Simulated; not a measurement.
Geometry relaxation of LiH (part 2 of 2)

The same run, continued: LiH (Fm-3m, 8 atoms in the cell); DFT, r2SCAN+rVV10, plane waves, PAW, no spin polarisation; cutoff 500 eV, 6×6×6 k-mesh, Fermi–Dirac smearing of 0.03 eV. The structure was built on a prototype by a generator. The geometry comes from this level: PBEsol.

Geometry of the input (Å; fractional positions):
```
3.9823  0.0000  0.0000
0.0000  3.9823  0.0000
0.0000  0.0000  3.9823
Li 0.7500  0.7500  0.2500
Li 0.7500  0.2500  0.7500
Li 0.2500  0.7500  0.7500
Li 0.2500  0.2500  0.2500
H  0.2500  0.2500  0.7500
H  0.2500  0.7500  0.2500
H  0.7500  0.2500  0.2500
H  0.7500  0.7500  0.7500
```

Output, continued:
```
--- Forces (eV/Å), atoms counted from 1 ---
  atom   1  Li    -0.00119121     0.00119121    -0.00119121
  atom   2  Li     0.00119121    -0.00119121    -0.00119121
  atom   3  Li    -0.00119121    -0.00119121     0.00119121
  atom   4  Li     0.00119121     0.00119121     0.00119121
  atom   5  H      0.00169141    -0.00169141     0.00169141
  atom   6  H     -0.00169141     0.00169141     0.00169141
  atom   7  H      0.00169141     0.00169141    -0.00169141
  atom   8  H     -0.00169141    -0.00169141    -0.00169141
  max |Σ_I F_I| component: 6.51e-19 eV/Å
--- Stress (GPa, compression-positive) ---
        0.000393      -0.000000       0.000000
       -0.000000       0.000393      -0.000000
        0.000000      -0.000000       0.000393
  P = ⅓ Tr σ = 0.0004 GPa (0.004 kbar)
--- Band table (eV; the first three rows and the last of 24) ---
  k-point 0: bands = ["-45.0484", "-44.9879", "-44.9879", "-44.9879", "-5.0839", "0.4899", "0.4899", "0.4899", "4.0789", "4.0789", "4.0789", "12.2257", "12.2257", "12.2257", "12.2257", "12.2257"]
  k-point 1: bands = ["-45.0442", "-44.9918", "-44.9878", "-44.9878", "-4.9093", "-0.6015", "0.4325", "0.4325", "4.3454", "4.3454", "5.6315", "10.5301", "10.5301", "12.4661", "12.4663", "12.4876"]
  k-point 2: bands = ["-45.0330", "-45.0027", "-44.9876", "-44.9876", "-4.3777", "-2.1847", "0.3217", "0.3217", "5.1432", "5.1432", "8.2924", "8.2924", "8.5407", "12.9638", "12.9638", "13.2696"]
  k-point 23: bands = ["-45.0019", "-45.0019", "-45.0019", "-45.0019", "-2.1441", "-2.1441", "-2.1441", "-2.1441", "6.0057", "6.0057", "6.0057", "6.0057", "15.4503", "15.4503", "15.4503", "15.4503"]
--- Relaxed structure (3 steps of the walk, 3 accepted, 1 SCFs on fresh bases) ---
  F+E_penalty+E_count = -887.61597550 eV   max|allowed force component| = 1.691e-3 eV/Å   (the final SCF, on the basis selected at the relaxed cell)
  cell:  # Å, volume = 63.9294 Å³
    - [3.998529343800344, -4.879022525780997e-33, -1.0271626370065257e-33]
    - [-5.1358131850326285e-33, 3.998529343800344, -1.0913603018194335e-33]
    - [-7.703719777548943e-34, -1.0913603018194335e-33, 3.998529343800344]
  atoms:
    - { symbol: Li, position: [0.7501347671302413, 0.7498652328697586, 0.2501347671302413] }
    - { symbol: Li, position: [0.7498652328697586, 0.2501347671302413, 0.7501347671302413] }
    - { symbol: Li, position: [0.2501347671302413, 0.7501347671302413, 0.7498652328697586] }
    - { symbol: Li, position: [0.24986523286975867, 0.24986523286975867, 0.24986523286975867] }
    - { symbol: H, position: [0.24982196977271354, 0.2501780302272864, 0.7498219697727135] }
    - { symbol: H, position: [0.2501780302272864, 0.7498219697727135, 0.24982196977271354] }
    - { symbol: H, position: [0.7498219697727135, 0.24982196977271354, 0.2501780302272864] }
    - { symbol: H, position: [0.7501780302272864, 0.7501780302272864, 0.7501780302272864] }
```

File v_z.tsv:
```
# z_ang	v_es[eV]	v_tot[eV]
# format = dft-planar-average/11
# xc	r2scan
# density_cutoff_ev	2500
# datasets	Li=:simpson_from_first_knot:soft	H=:simpson_from_first_knot:soft
# lattice	3.998529344	-0.000000000	-0.000000000
# lattice	-0.000000000	3.998529344	-0.000000000
# lattice	-0.000000000	-0.000000000	3.998529344
# sites	8
# site	3	2.999435878	2.998358138	1.000171206
# site	3	2.998358138	1.000171206	2.999435878
# site	3	1.000171206	2.999435878	2.998358138
# site	3	0.999093466	0.999093466	0.999093466
# site	1	0.998920477	1.000344195	2.998185149
# site	1	1.000344195	2.998185149	0.998920477
# site	1	2.998185149	0.998920477	1.000344195
# site	1	2.999608867	2.999608867	2.999608867
0.000000	3.354233e0	-3.118987e0
0.111070	3.287691e0	-3.551701e0
0.222141	3.053677e0	-4.213430e0
0.333211	2.494852e0	-5.115136e0
0.444281	1.566746e0	-6.284230e0
0.555351	4.159140e-1	-7.974330e0
0.666422	-1.060507e0	-1.024316e1
0.777492	-2.659284e0	-1.239351e1
0.888562	-3.907381e0	-1.406604e1
0.999632	-4.416788e0	-1.466109e1
1.110703	-3.907381e0	-1.406604e1
1.221773	-2.659284e0	-1.239351e1
1.332843	-1.060507e0	-1.024316e1
1.443913	4.159140e-1	-7.974330e0
1.554984	1.566746e0	-6.284230e0
1.666054	2.494852e0	-5.115136e0
1.777124	3.053677e0	-4.213430e0
1.888194	3.287691e0	-3.551701e0
1.999265	3.354233e0	-3.118987e0
2.110335	3.287691e0	-3.551701e0
2.221405	3.053677e0	-4.213430e0
2.332475	2.494852e0	-5.115136e0
2.443546	1.566746e0	-6.284230e0
2.554616	4.159140e-1	-7.974330e0
2.665686	-1.060507e0	-1.024316e1
2.776756	-2.659284e0	-1.239351e1
2.887827	-3.907381e0	-1.406604e1
2.998897	-4.416788e0	-1.466109e1
3.109967	-3.907381e0	-1.406604e1
3.221038	-2.659284e0	-1.239351e1
3.332108	-1.060507e0	-1.024316e1
3.443178	4.159140e-1	-7.974330e0
3.554248	1.566746e0	-6.284230e0
3.665319	2.494852e0	-5.115136e0
3.776389	3.053677e0	-4.213430e0
3.887459	3.287691e0	-3.551701e0
```

Trajectory as extended XYZ (Å, eV, eV/Å), 4 frames, from step=1 to step=4:
```
8
Lattice="3.9823 0.0000 0.0000 0.0000 3.9823 0.0000 0.0000 0.0000 3.9823" Properties=species:S:1:pos:R:3:forces:R:3 step=1 energy=-887.61488 pressure_GPa=0.46
Li    2.9868    2.9866    0.9957   -0.0002   0.0002  -0.0002
Li    2.9866    0.9957    2.9868    0.0002  -0.0002  -0.0002
Li    0.9957    2.9868    2.9866   -0.0002  -0.0002   0.0002
Li    0.9955    0.9955    0.9955    0.0002   0.0002   0.0002
H     0.9954    0.9957    2.9866    0.0003  -0.0003   0.0003
H     0.9957    2.9866    0.9954   -0.0003   0.0003   0.0003
H     2.9866    0.9954    0.9957    0.0003   0.0003  -0.0003
H     2.9869    2.9869    2.9869   -0.0003  -0.0003  -0.0003
8
Lattice="3.9954 0.0000 0.0000 0.0000 3.9954 0.0000 0.0000 0.0000 3.9954" Properties=species:S:1:pos:R:3:forces:R:3 step=2 energy=-887.61578 pressure_GPa=0.08
Li    2.9964    2.9968    0.9987    0.0005  -0.0005   0.0005
Li    2.9968    0.9987    2.9964   -0.0005   0.0005   0.0005
Li    0.9987    2.9964    2.9968    0.0005   0.0005  -0.0005
Li    0.9991    0.9991    0.9991   -0.0005  -0.0005  -0.0005
H     0.9991    0.9986    2.9968   -0.0006   0.0006  -0.0006
H     0.9986    2.9968    0.9991    0.0006  -0.0006  -0.0006
H     2.9968    0.9991    0.9986   -0.0006  -0.0006   0.0006
H     2.9963    2.9963    2.9963    0.0006   0.0006   0.0006
8
Lattice="3.9985 0.0000 0.0000 0.0000 3.9985 0.0000 0.0000 0.0000 3.9985" Properties=species:S:1:pos:R:3:forces:R:3 step=3 energy=-887.61577 pressure_GPa=-0.00
Li    2.9994    2.9984    1.0002   -0.0012   0.0012  -0.0012
Li    2.9984    1.0002    2.9994    0.0012  -0.0012  -0.0012
Li    1.0002    2.9994    2.9984   -0.0012  -0.0012   0.0012
Li    0.9991    0.9991    0.9991    0.0012   0.0012   0.0012
H     0.9989    1.0003    2.9982    0.0017  -0.0017   0.0017
H     1.0003    2.9982    0.9989   -0.0017   0.0017   0.0017
H     2.9982    0.9989    1.0003    0.0017   0.0017  -0.0017
H     2.9996    2.9996    2.9996   -0.0017  -0.0017  -0.0017
8
Lattice="3.9985 0.0000 0.0000 0.0000 3.9985 0.0000 0.0000 0.0000 3.9985" Properties=species:S:1:pos:R:3:forces:R:3 step=4 energy=-887.61598 pressure_GPa=0.00
Li    2.9994    2.9984    1.0002   -0.0012   0.0012  -0.0012
Li    2.9984    1.0002    2.9994    0.0012  -0.0012  -0.0012
Li    1.0002    2.9994    2.9984   -0.0012  -0.0012   0.0012
Li    0.9991    0.9991    0.9991    0.0012   0.0012   0.0012
H     0.9989    1.0003    2.9982    0.0017  -0.0017   0.0017
H     1.0003    2.9982    0.9989   -0.0017   0.0017   0.0017
H     2.9982    0.9989    1.0003    0.0017   0.0017  -0.0017
H     2.9996    2.9996    2.9996   -0.0017  -0.0017  -0.0017
```

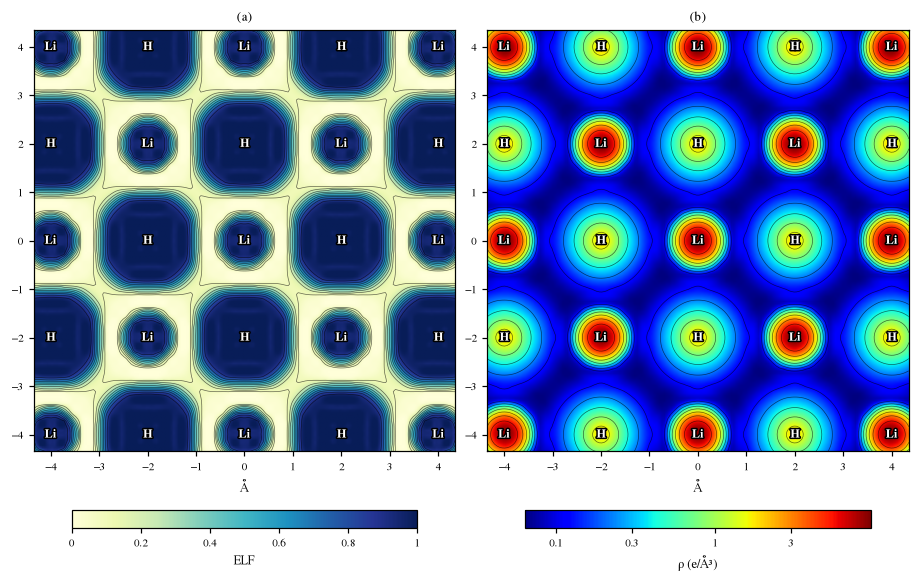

*(a) electron localisation function; (b) valence pseudo-density on the (100) plane of the conventional cell.*

The section cuts through Li and H sites. Li–H (2.00 Å): ρ is about 0.13 e/Å³ halfway; the ELF climbs to about 1 towards the hydrogen, as it does in any bond to H. Away from the nuclei the density in this plane falls to 0.06 e/Å³ at its lowest. The strong features right at Li lie inside the PAW spheres (semicore, d or f shells) and say nothing about bonding. The plotted fields are those of the smooth pseudo-waves, so they aren't physical inside the PAW spheres.

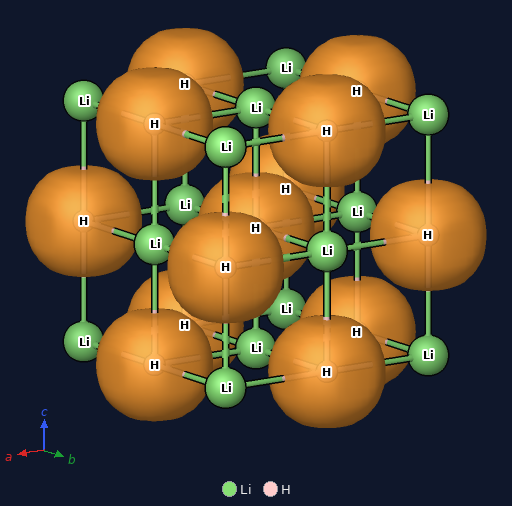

*Isosurface of the ELF at 0.8 (orange), seen at an oblique angle. Core shells and regions of very low density are left out. Sticks mark near contacts. The outline is the cell set on symmetry axes.*

Profiles from the grid: Li–H (2.00 Å): the ELF climbs to about 1 towards the hydrogen.

Results in brief:

| quantity | value |
| --- | --- |
| outcome | converged |
| space group (tolerance 0.01 Å) | Fm-3m (225) |
| electrons treated | 16 |
| free energy | −887.6160 eV |
| Fermi energy | 2.292 eV |
| gap on the k-point mesh | 3.59 eV |
| pressure | 0.00 GPa |
| final volume | 63.93 Å³ |
| largest force (length of the vector) at the end | 0.003 eV/Å |
| final cell | a = 3.999 Å, b = 3.999 Å, c = 3.999 Å, α = 90.00°, β = 90.00°, γ = 90.00° |
| wall time | 8.5 s (CPU time 32 s) |
| peak memory | 0.43 GiB |

Hardware used: 4 threads of Arm Neoverse V1. The host was shared with other jobs. The program was a development build.
